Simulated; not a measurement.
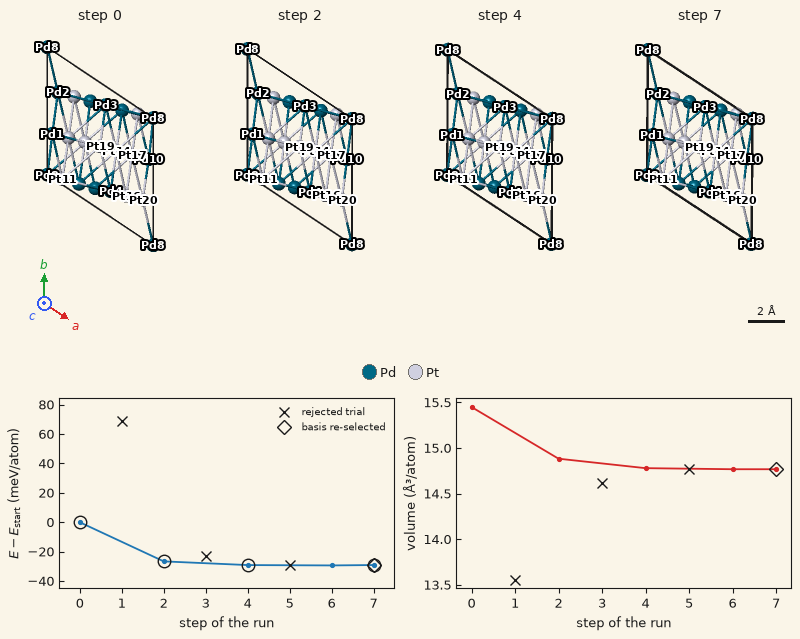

Frames of a relaxation of a crystal of PdPt (a generated structure, set up in P1) (coarse preliminary run), marked on the history of the run. A ball-and-stick model of the cell of the calculation, seen along the c axis.

Case: elements placed on the fcc lattice at random.

Level of theory: DFT PBEsol, scalar-relativistic, plane waves, PAW.

Input file:
```yaml
crystal:
  lattice:
    - [-5.93044683, 3.95363122, 1.97681561]
    - [5.93044683, 3.95363122, -1.97681561]
    - [-1.97681561, -3.95363122, -5.93044683]
  atoms:
    - { symbol: Pd, position: [0.046110499, 0.3478518129, 0.8971039343] }
    - { symbol: Pd, position: [0.0987073326, 0.7011060072, 0.8005090025] }
    - { symbol: Pd, position: [0.549881897, 0.8521103, 0.900078273] }
    - { symbol: Pd, position: [0.5975174212, 0.2026845397, 0.8024531518] }
    - { symbol: Pd, position: [0.7052771271, 0.8971265703, 0.597656166] }
    - { symbol: Pd, position: [0.2979356162, 0.0935556037, 0.3961380389] }
    - { symbol: Pd, position: [0.4046777131, 0.8018446781, 0.2003408396] }
    - { symbol: Pd, position: [0.9998560254, 0.000975135, 0.0021133713] }
    - { symbol: Pd, position: [0.4511623215, 0.1446744481, 0.0930728358] }
    - { symbol: Pd, position: [0.9572904861, 0.653701547, 0.101969374] }
    - { symbol: Pt, position: [0.1406303481, 0.0437374392, 0.6952140265] }
    - { symbol: Pt, position: [0.1993597224, 0.3999378415, 0.6013376154] }
    - { symbol: Pt, position: [0.2522912498, 0.7524673818, 0.4980661691] }
    - { symbol: Pt, position: [0.6507838062, 0.5501055616, 0.7037295599] }
    - { symbol: Pt, position: [0.3544227533, 0.4519267424, 0.3016029634] }
    - { symbol: Pt, position: [0.7436841381, 0.2468564765, 0.4974746444] }
    - { symbol: Pt, position: [0.7977722457, 0.5968652607, 0.3961731398] }
    - { symbol: Pt, position: [0.8528208783, 0.9516540113, 0.3017520784] }
    - { symbol: Pt, position: [0.4958663248, 0.498902237, 0.9928798703] }
    - { symbol: Pt, position: [0.899092648, 0.304417162, 0.2038421157] }
  symmetry: { detect: false }
basis:
  ecutwfc: 420
kpoints:
  mp_grid: { grid: [2, 2, 2], shift: [0.5, 0.5, 0.5] }
hamiltonian:
  xc: pbesol
scf:
  occupations: { method: gaussian, width: 0.1 }
  lower_state_search: "off"
output:
  forces: true
  stress: true
  eigenvalues: true
relax:
  adjacent_minimum: "off"
  f_tol: 0.04
  max_steps: 50
  cell: { stress_tol: 0.3 }
```

Command:
```bash
dft run input.yaml --threads 4 --pin off --max-ram 9216MiB --backend cpu --events-out ev --progress --plain --runs-dir out
```

**Describe the path.**

The energy falls by 29.1 meV per atom in 3 accepted moves (7 points after the start). The largest force component goes from 0.53 to 0.013 eV/Å. Pressure: −9.63 GPa at the start and 0.01 GPa at the end. The line search rejected the trial steps at points 1, 3, 5 of the run, counted from 0. At 1 point the geometry stayed and the basis and grid were re-selected for the new cell (energy shift of 0.3 meV per atom at most each time). The largest moves relative to the cell, 0.069 Å, are those of Pd10 and Pt11. Pd10 goes roughly along [−3 −1 −1]. Largest moves by element: Pd 0.069 Å, Pt 0.068 Å. The drawn cell changes as follows: a 7.397 → 7.277 Å (−1.6 %), b 7.397 → 7.275 Å (−1.6 %), c 7.397 → 7.286 Å (−1.5 %), α 106.6° → 107.0°, β 106.6° → 107.0°, γ 115.4° → 114.5°; the volume changes by −4.4 %. Among the contacts that change: Pd4–Pd5 2.884 → 2.698 Å, Pd10–Pt19 2.856 → 2.747 Å, Pd8–Pt20 2.824 → 2.720 Å, Pt15–Pt20 2.840 → 2.739 Å. The space group (tolerance 0.01 Å) goes from P1 (No. 1) to Cm (No. 8). Energy changes below include the shifts from bases selected anew. From step 0 to 2: Pd4 moves most (0.04 Å), volume −3.7 %, energy −26.6 meV per atom. From step 2 to 4: Pd and Pt atoms move most (0.03 Å), volume −0.7 %, energy −2.5 meV per atom. From step 4 to 7: energy +0.0 meV per atom.

```
step  E − E(0), meV/atom  largest force component, eV/Å  pressure, GPa  volume, Å³/atom                      note
   0                0.00                         0.5306          -9.63           15.450                          
   1               68.59                         0.9602          27.01           13.555                  rejected
   2              -26.62                         0.2431          -1.89           14.883                          
   3              -22.67                         0.2637           3.03           14.613                  rejected
   4              -29.14                         0.0553          -0.23           14.779                          
   5              -29.06                         0.0712           0.02           14.767                  rejected
   6              -29.38                         0.0127          -0.01           14.768                          
   7              -29.12                         0.0127           0.01           14.768  same geometry, new basis
```

Limits of the set-up: the k-point mesh may be coarse for a cell with partly filled bands.

Run time: the PBEsol cell relaxation behind this (20 atoms in its input) took 94 s (wall time) on 4 threads of Arm Neoverse V2, with a peak memory of 1.5 GiB. The host was shared, and the program was a development build.
